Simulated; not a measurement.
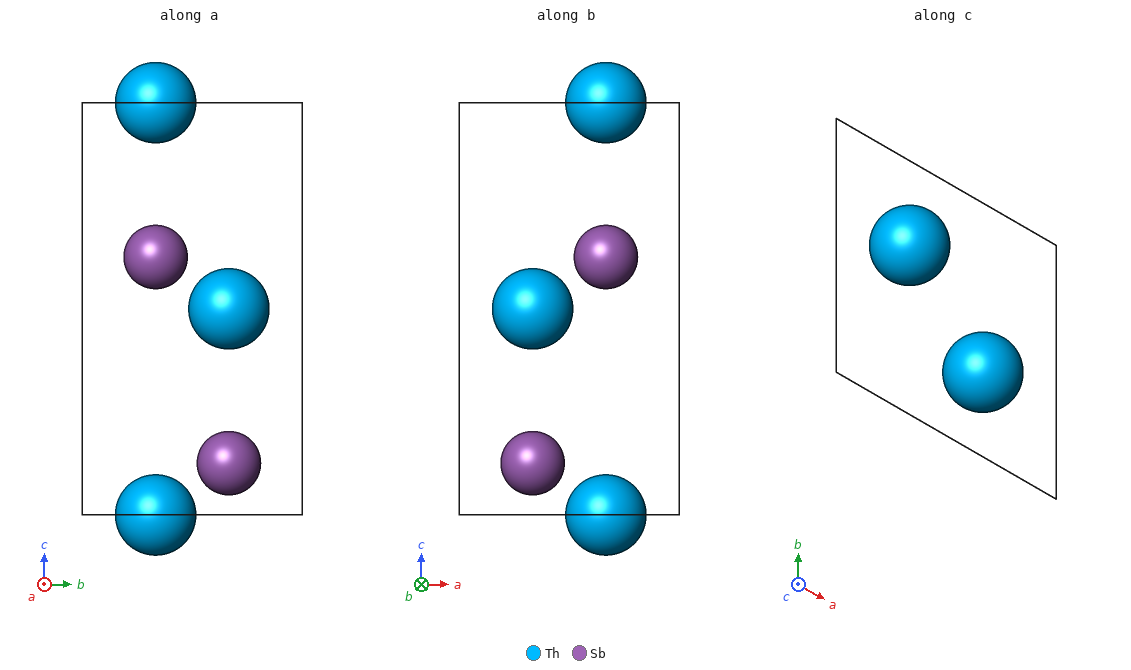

Spheres-only model, viewed along the a axis, along the b axis and along the c axis. The conventional unit cell is outlined; an atom on or near a face, edge or corner is repeated at each equivalent position.

Lattice parameters: a = 5.1130 Å, b = 5.1130 Å, c = 8.3074 Å, α = 90.000°, β = 90.000°, γ = 120.000°.

Q: Set out the cell and atoms as a CIF in P1 with every atom of the cell.

A:
```cif
data_structure
_symmetry_space_group_name_H-M 'P 1'
_symmetry_Int_Tables_number 1
_cell_length_a 5.1130
_cell_length_b 5.1130
_cell_length_c 8.3074
_cell_angle_alpha 90.000
_cell_angle_beta 90.000
_cell_angle_gamma 120.000
_cell_volume 188.08
loop_
_atom_site_label
_atom_site_type_symbol
_atom_site_fract_x
_atom_site_fract_y
_atom_site_fract_z
_atom_site_occupancy
Th1 Th 0.6667 0.3333 0.9998 1
Th2 Th 0.3333 0.6667 0.4998 1
Sb1 Sb 0.6667 0.3333 0.6254 1
Sb2 Sb 0.3333 0.6667 0.1254 1
```

The model was built from a structure type filled with these elements by a generator (whether the compound takes this form wasn't checked). It was relaxed at fixed volume with DFT PBEsol, scalar-relativistic, plane waves, PAW.

A run of the PBEsol fixed-volume relaxation behind this (4 atoms in its input) took 3.7 s (wall time) on 4 threads (processor not recorded). The command was `dft run input.yaml --threads 4 --pin off --max-ram 4096MiB --backend cpu --events-out ev --progress --plain --runs-dir out`. The program was a development build.
